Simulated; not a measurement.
## Run report: Ge, single-point calculation

Ge (Fd-3m, 2 atoms in the cell), computed with DFT, PBE, PAW with the program's default frozen-core files, scalar-relativistic, no spin polarisation.

Its volume is 0.52 times that of the source entry. It belongs to a series of runs on one base structure; here: volume scaled by 0.52, PAW files. Figures and captions count atoms from 1; the log counts them from 0 in places.

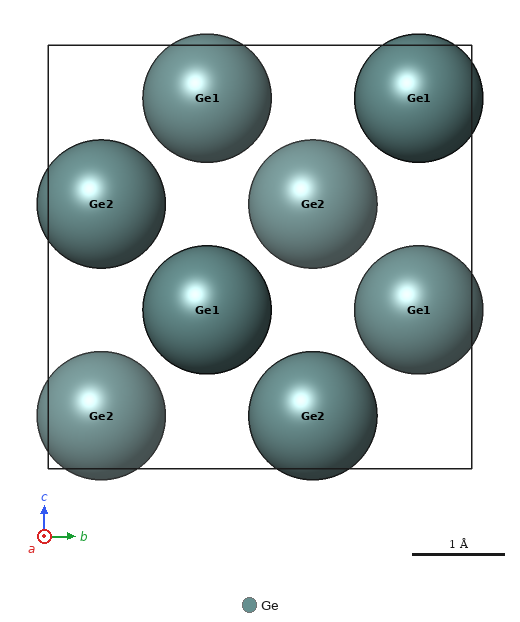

The input geometry (spheres-only view of the cell 4 times as large as that of the calculation, set on its symmetry axes, along the a axis; atoms are numbered from 1 in the order of the input).

### Input file
```yaml
crystal:
  lattice:
    - [0.0, 2.3168606017, 2.3168606017]
    - [2.3168606017, 0.0, 2.3168606017]
    - [2.3168606017, 2.3168606017, 0.0]
  atoms:
    - { symbol: Ge, position: [-0.125, -0.125, -0.125] }
    - { symbol: Ge, position: [0.125, 0.125, 0.125] }
kpoints:
  mp_grid: { grid: [11, 11, 11] }
scf:
  occupations: { method: fermi_dirac, width: 0.08 }
hamiltonian:
  xc: pbe
  pseudopotentials: { kind: paw }
output:
  forces: true
  stress: true
  eigenvalues: true
  populations: true
  write_density: true
  write_potential: true
  elf: true
  volumetric_format: npy
```

Run as:
```bash
dft run input.yaml --threads 1 --pin off --max-ram 2048MiB --backend cpu --events-out ev --progress --plain --runs-dir out
```

### What the program printed
```
Engine: dft, x86_64-unknown-linux-gnu
Pseudopotentials: kind: paw
Pseudopotential: Ge, paw, valence charge 14, recommended cutoff 420 eV (normal), Ge.paw
Functional definition: PBE
  parameter kappa = 0.804
  parameter beta = 0.06672455060314922
  exchange = pbe_x(kappa = kappa, mu = beta*pi^2/3)
  correlation = pbe_c(beta = beta)
Crystal: 2 atoms, lattice volume = 24.873 Å³
Basis set: ecut = 420 eV, 531 PW (Γ), exchange–correlation on 48×48×48 points (8 copies of the dense FFT grid, shifted against one another)
Bands: 18, of which v1, the nominal top of the filled ones, is band 14 counted from 1 (13 counted from 0)
Symmetry: 48 space group operations
Space group: Fd-3m (ITA 227), of the structure as read, at distance tolerance 2.9e-5 Å
k-points: 56 of 1331
Non-local potential: Ge, projectors of the file, l = 0: 2, l = 1: 2, l = 2: 3, l = 3: 1
PAW form: soft (Blöchl's): semilocal exchange-correlation on the pseudo side does not see the compensation charge
PAW one-centre angular grid: Ge, 590 points (default); XC on 64 Gauss nodes
Initial density: superposition of atomic densities (neutral atoms: chi_scale 0, normalization atom), corrected by the library's trained network
Initial wavefunctions: pseudopotential atomic-orbital guess
Functional: x = pbe(κ = 0.804, μ = 0.2195149727645171), c = pbe(β = 0.06672455060314922)
SCF iter   1: F=—  HF=-8583.187362 eV  |F-HF|=—  |Δ(HF+E_count)|=         —  Δρ=3.81e-3  dr2=3.51e-3  ethr=1.77e-3  ⟨swp⟩=5.0  Hψ=4584  notcnv=0
preconditioner: auto → Kerker (q_TF=auto, 2.783 Å⁻¹)  [metal: Δε(μ)=0.145 eV  Ē_g=27.043 eV  σ=0.080 eV  W_gap=0.42  n_scr=14 (ndim 8)  ℏωp=39.4 eV  f_vac=0.000  D(μ)=0.23/eV (n_scr^D=0)]
SCF iter   2: F=—  HF=-8583.187593 eV  |F-HF|=—  |Δ(HF+E_count)|=   2.31e-4  Δρ=2.67e-3  dr2=1.85e-3  ethr=1.26e-5  ⟨swp⟩=1.9  Hψ=1581  notcnv=0
SCF iter   3: F=—  HF=-8583.187486 eV  |F-HF|=—  |Δ(HF+E_count)|=   1.07e-4  Δρ=8.61e-4  dr2=1.94e-4  ethr=6.62e-6  ⟨swp⟩=2.2  Hψ=1794  notcnv=0
SCF iter   4: F=—  HF=-8583.187419 eV  |F-HF|=—  |Δ(HF+E_count)|=   6.73e-5  Δρ=3.70e-4  dr2=1.35e-5  ethr=6.91e-7  ⟨swp⟩=2.0  Hψ=1790  notcnv=0
SCF iter   5: F=—  HF=-8583.187436 eV  |F-HF|=—  |Δ(HF+E_count)|=   1.67e-5  Δρ=7.48e-5  dr2=1.24e-6  ethr=4.83e-8  ⟨swp⟩=3.0  Hψ=1853  notcnv=0
SCF iter   6: F=-8583.187437 eV  HF=-8583.187437 eV  |F-HF|=7.51e-8  |Δ(HF+E_count)|=   1.44e-6  Δρ=1.57e-5  dr2=2.41e-8  ethr=3.57e-10  ⟨swp⟩=6.0  Hψ=6004  notcnv=0
SCF 1 converged in 6 iterations: F = -8583.187437 eV  dr2 = 2.41e-8
  greatest PAW one-centre occupation: 0.999 electrons in one spin orbital (limit 2), on the Ge atom at site 1 (counted from 0), in its partial waves of l = 2
SCF converged after 6 iterations
Free energy (F): -8583.187437 eV
Harris-Foulkes:  -8583.187437 eV  (|F-HF|=7.51e-8)
Internal energy: -8583.182558 eV  (E = F + TS)
E sigma→0 (E₀):  -8583.184998 eV
Entropy (-TS):   -0.004879 eV (-2.440 meV/atom)
Fermi energy:    19.057695 eV
--- Per-component energies (eV) ---
  E_band       = -54.743885
  E_kinetic    = 248.624103
  E_local      = -4009.535083  (includes V_loc(G=0)·N_el)
  E_nonlocal   = 846.559533
  E_hartree    = 1815.608718
  E_xc         = -163.372842
  E_vxc        = -145.276393  (∫ρ·V_xc dr)
  E_paw        = -4040.049289  (= ΣΔE_a)
  E_vpaw       = -626.336755  (= ΣTr[D̂ρ^β])
  E_aug_tail   = 0.000695  (compensation charges beyond the density's cutoff)
  E_ewald      = -3281.018392
  E_smearing   = -0.004879  (= −TS)
  E_closure    = -0.000000  (closes the sum)
  Σ components = -8583.187437   (vs F -8583.187437, Δ=0.00e0)
--- Forces (eV/Å), atoms counted from 1 ---
  atom   1  Ge    -0.00000000     0.00000000    -0.00000000
  atom   2  Ge    -0.00000000     0.00000000    -0.00000000
  max |Σ_I F_I| component: 4.19e-17 eV/Å
--- Stress (GPa, compression-positive) ---
      170.226529       0.000000       0.000000
        0.000000     170.226529       0.000000
       -0.000000      -0.000000     170.226529
  P = ⅓ Tr σ = 170.2265 GPa (1702.265 kbar)
--- Band table (eV; the first three rows and the last of 56) ---
  k-point 0: bands = ["-7.6600", "-7.6600", "-7.6600", "-7.5576", "-7.5576", "-6.6974", "-6.6974", "-6.6974", "-6.5087", "-6.5087", "0.4413", "19.6950", "19.6950", "19.6950", "22.0233", "22.0233", "22.0233", "25.8451"]
  k-point 1: bands = ["-7.6868", "-7.6868", "-7.6552", "-7.5207", "-7.5207", "-6.7096", "-6.7096", "-6.7060", "-6.5003", "-6.5003", "0.6145", "17.7756", "19.1989", "19.1989", "22.6207", "22.6207", "22.6552", "26.5652"]
  k-point 2: bands = ["-7.7213", "-7.7213", "-7.6428", "-7.4613", "-7.4613", "-6.7337", "-6.7337", "-6.7295", "-6.4841", "-6.4841", "1.1330", "14.8899", "18.3877", "18.3877", "22.6498", "23.5039", "23.5039", "27.6470"]
  k-point 55: bands = ["-7.8566", "-7.8322", "-7.3848", "-7.2572", "-7.1291", "-7.0381", "-6.9851", "-6.8741", "-6.3608", "-6.3393", "7.1395", "8.2118", "11.1580", "12.4620", "23.0675", "25.0516", "26.5426", "26.6642"]
--- Löwdin populations: 2 sites ---
  site symbol       q [e]
     0     Ge     13.9758
     1     Ge     13.9758
  spilling = 0.001728 (of n_electrons = 28.000000)
```

### File rho_z.tsv
```
# z_ang	rho[e/angstrom^3]
# format = dft-planar-average/11
# lattice	0.000000000	2.316860602	2.316860602
# lattice	2.316860602	0.000000000	2.316860602
# lattice	2.316860602	2.316860602	0.000000000
# sites	2
# site	32	-0.579215150	-0.579215150	-0.579215150
# site	32	0.579215150	0.579215150	0.579215150
0.000000	1.670566e0
0.136522	1.834984e0
0.273045	2.159564e0
0.409567	2.282134e0
0.546089	1.995697e0
0.682612	1.448410e0
0.819134	9.334526e-1
0.955656	5.965104e-1
1.092179	4.170575e-1
1.228701	3.287518e-1
1.365223	2.841658e-1
1.501746	2.634974e-1
1.638268	2.581356e-1
1.774790	2.634974e-1
1.911312	2.841658e-1
2.047835	3.287518e-1
2.184357	4.170575e-1
2.320879	5.965104e-1
2.457402	9.334526e-1
2.593924	1.448410e0
2.730446	1.995697e0
2.866969	2.282134e0
3.003491	2.159564e0
3.140013	1.834984e0
```

### File v_z.tsv
```
# z_ang	v_es[eV]	v_tot[eV]
# format = dft-planar-average/11
# xc	pbe
# density_cutoff_ev	1680
# datasets	Ge=:simpson_from_first_knot:soft
# lattice	0.000000000	2.316860602	2.316860602
# lattice	2.316860602	0.000000000	2.316860602
# lattice	2.316860602	2.316860602	0.000000000
# sites	2
# site	32	-0.579215150	-0.579215150	-0.579215150
# site	32	0.579215150	0.579215150	0.579215150
0.000000	7.495769e-1	-1.375848e1
0.136522	9.798625e-1	-1.342779e1
0.273045	1.690205e0	-1.245470e1
0.409567	2.902575e0	-1.088551e1
0.546089	4.538716e0	-8.814785e0
0.682612	6.372659e0	-6.436731e0
0.819134	8.169872e0	-3.983612e0
0.955656	9.888011e0	-1.553462e0
1.092179	1.157765e1	8.046019e-1
1.228701	1.321596e1	2.961910e0
1.365223	1.467982e1	4.767459e0
1.501746	1.572008e1	6.014454e0
1.638268	1.609735e1	6.467455e0
1.774790	1.572008e1	6.014454e0
1.911312	1.467982e1	4.767459e0
2.047835	1.321596e1	2.961910e0
2.184357	1.157765e1	8.046019e-1
2.320879	9.888011e0	-1.553462e0
2.457402	8.169872e0	-3.983612e0
2.593924	6.372659e0	-6.436731e0
2.730446	4.538716e0	-8.814785e0
2.866969	2.902575e0	-1.088551e1
3.003491	1.690205e0	-1.245470e1
3.140013	9.798625e-1	-1.342779e1
```

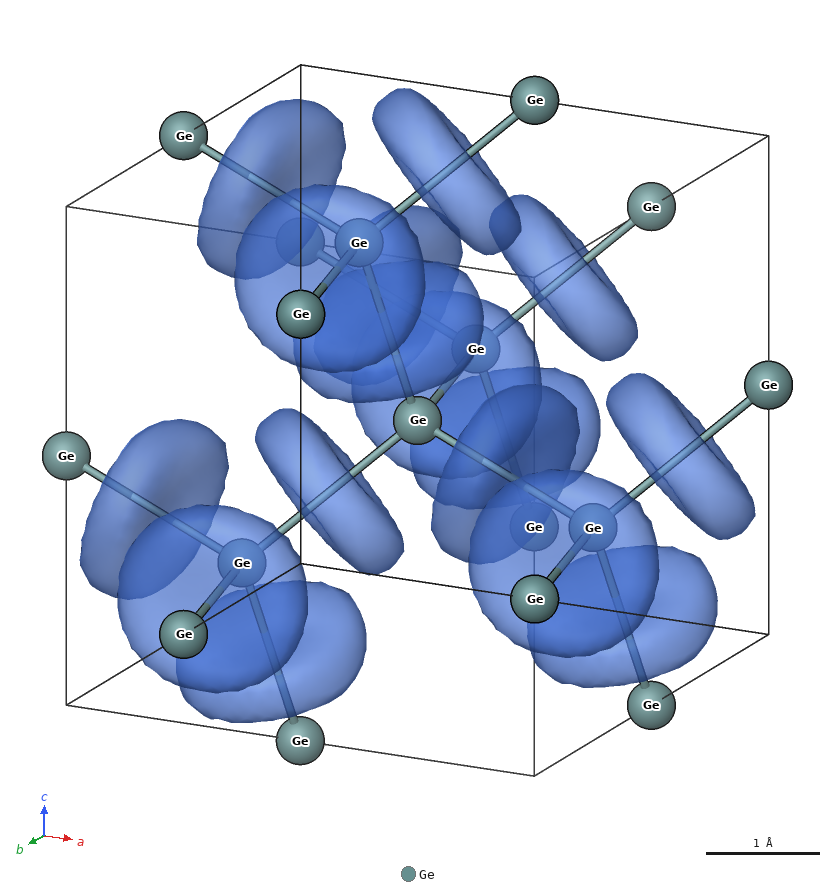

Isosurface of the ELF at 0.5 (blue), seen at an oblique angle. Core shells and regions of very low density are left out. Sticks mark near contacts. The outline is the cell set on symmetry axes. Along the contacts the grid gives the following. Ge–Ge (2.01 Å): the ELF peaks at about 0.65 between the atoms. The plotted fields are those of the smooth pseudo-waves, so they aren't physical inside the PAW spheres.

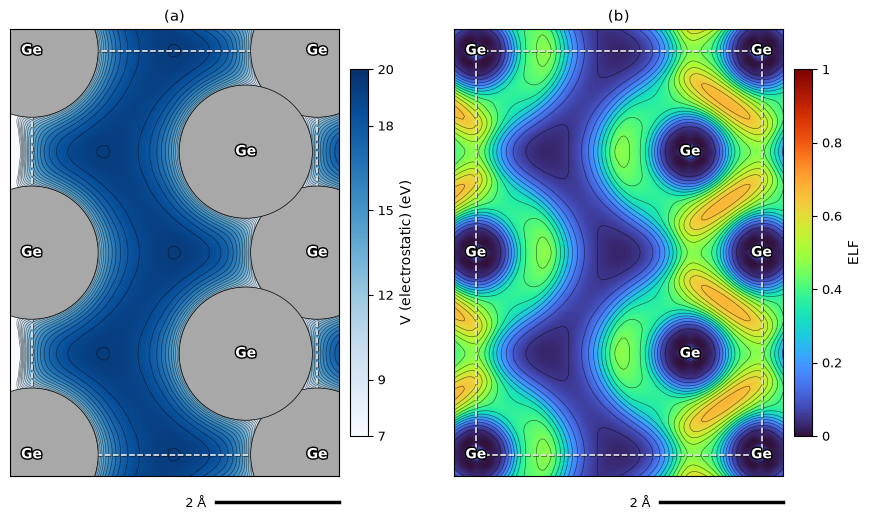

(a) electrostatic potential energy of an electron; (b) electron localisation function on the (110) plane of the conventional cell. Grey discs, where drawn, cover atomic cores. Atoms in the plane: Ge. Ge–Ge (2.01 Å): the ELF peaks at about 0.65 between the atoms. Outside the cores the potential energy rises away from the atoms and is highest about 2.0 Å from the nearest atoms; outside the discs it spans about 12 eV, and its zero is arbitrary.

### Results in brief

- outcome: converged
- space group (tolerance 0.01 Å): Fd-3m (227)
- electrons treated: 28
- free energy: −8583.1874 eV
- Fermi energy: 19.058 eV
- pressure: 170.23 GPa
- largest force (length of the vector): under 0.001 eV/Å
- hardware: 1 thread of Intel Xeon (Granite Rapids), 32 GiB of memory available, shared host
- wall time: 0.95 s
- peak memory: 0.35 GiB

The cell is under a pressure of 170 GPa at this level, so it is not at its volume of zero pressure.
